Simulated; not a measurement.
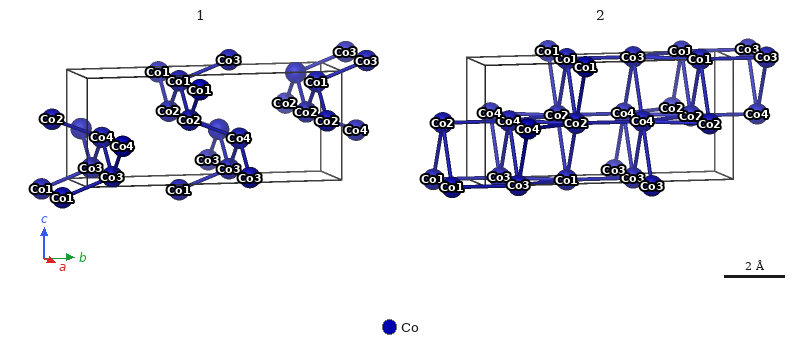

Two geometries of crystalline Co (built on the black phosphorus_64 type) (coarse preliminary run), drawn at one scale. One is the start of a relaxation, the other its converged end. A ball-and-stick model of the conventional cell (2 times the calculation's cell), seen slightly off an axis. Lengths and directions refer to the drawn axes.

The calculation used DFT PBEsol, scalar-relativistic, plane waves, PAW. (plane-wave cutoff 420 eV; k-point mesh 6 × 6 × 6; occupations gaussian; smearing width 0.1 eV; collinear spin; cell and atoms relaxed; force threshold 0.04 eV/Å; at most 70 steps)

Q: Which geometry has the lower energy?

A: Structure 2 is the relaxed one. Case: black phosphorus type (Cmce, No. 64). Over 8 accepted moves (10 points after the start) the energy falls by 2206 meV per atom. The largest force component goes from 8.4 to 0.0025 eV/Å. The pressure goes from 83.86 to −0.06 GPa. At 2 points the geometry stayed and the basis and grid were re-selected for the new cell (energy shift of 4.4 meV per atom at most each time). The largest moves relative to the cell, 0.48 Å, are those of Co1, Co2, Co3 and Co4. Co4 goes along [0 1 3]. Cell: a 2.785 → 2.501 Å (−10.2 %), b 8.835 → 8.624 Å (−2.4 %), c 3.686 → 4.094 Å (+11.1 %). Volume −2.6 %. Some distances before and after: Co1–Co3 3.097 → 2.362 Å, Co1–Co2 1.825 → 2.399 Å, Co1–Co2 (another image) 2.867 → 2.399 Å, Co1–Co3 (another image) 1.854 → 2.308 Å. New near contacts form: Co1–Co3 (3.10 → 2.36 Å), Co2–Co4 (3.10 → 2.36 Å). Bond angles that change, for instance: Co2–Co1–Co2 99.5° → 62.8°, Co2–Co1–Co3 103.4° → 90.0°. The space group (tolerance 0.01 Å) goes from Cmce (No. 64) to Fmmm (No. 69). The run took about 2.1 core-minutes on a shared host.
